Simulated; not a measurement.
System: Cr₃Ge.

Input

```
crystal:
  lattice:
    - [5.1642344676, 3.0e-09, 0.0]
    - [-2.5821172364, 4.4723582386, 0.0]
    - [0.0, 0.0, 4.2565779365]
  atoms:
    - { symbol: Cr, position: [0.8417873146, 0.6835746291, 0.25] }
    - { symbol: Cr, position: [0.1582126854, 0.8417873146, 0.75] }
    - { symbol: Cr, position: [0.3164253709, 0.1582126854, 0.25] }
    - { symbol: Cr, position: [0.1582126854, 0.3164253709, 0.75] }
    - { symbol: Cr, position: [0.8417873146, 0.1582126854, 0.25] }
    - { symbol: Cr, position: [0.6835746291, 0.8417873146, 0.75] }
    - { symbol: Ge, position: [0.3333333333, 0.6666666667, 0.25] }
    - { symbol: Ge, position: [0.6666666667, 0.3333333333, 0.75] }
basis:
  ecutwfc: 500
kpoints:
  mp_grid: { grid: [9, 9, 8] }
  band_path:
    path:
      - [0.0, 0.0, 0.0]
      - [0.5, 0.0, 0.0]
      - [0.3333333333, 0.3333333333, 0.0]
      - [0.0, 0.0, 0.5]
      - [0.5, 0.0, 0.5]
      - [0.3333333333, 0.3333333333, 0.5]
      - [0.11111111, 0.44444444, 0.125]
    npoints: 1
hamiltonian:
  xc: r2scan
scf:
  occupations: { method: gaussian, width: 0.1 }
  n_extra_bands: 7
output:
  forces: true
  stress: true
  eigenvalues: true
  write_density: true
  write_potential: true
  elf: true
  volumetric_format: npy
```

Launched as:

```sh
dft run input.yaml --threads 2 --pin off --max-ram 5120MiB --backend cpu --events-out ev --progress --plain --runs-dir out
```

Below, planes, directions and counts refer to the conventional cell (a = 5.16 Å, b = 5.16 Å, c = 4.26 Å, α = 90.00°, β = 90.00°, γ = 120.00°).

Space group P6₃/mmc; a generated structure, not necessarily the stable one; computed pressure about −5 GPa in this cell; computed without spin polarisation.

Level of theory: DFT r2SCAN, scalar-relativistic, plane waves, PAW.

### Predict the valence pseudo-density and electron localisation function between the atoms.

Cr–Ge (2.58 Å): the density is about 0.32 e/Å³ at the midpoint; the ELF is about 0.35 at the midpoint.

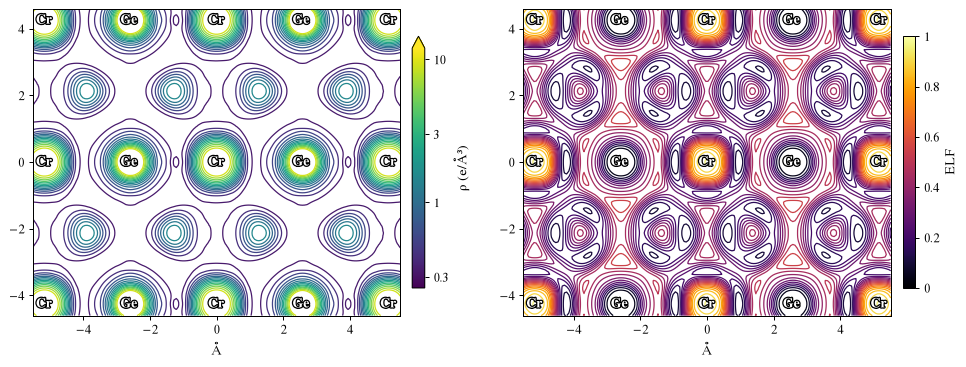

Computed valence pseudo-density and electron localisation function on the (100) plane of the conventional cell, in this order. Atoms just off the plane (Cr, 0.7 Å away) can leave unmarked features too.

In a PAW calculation such maps are meaningful between the atoms, not at the nuclei.

The run behind this (8 atoms in its input) took 14 s (wall time) on 2 threads of Intel Xeon 6975P-C (Granite Rapids), with a peak memory of 0.87 GiB. The host was shared with other jobs. The program was a development build.
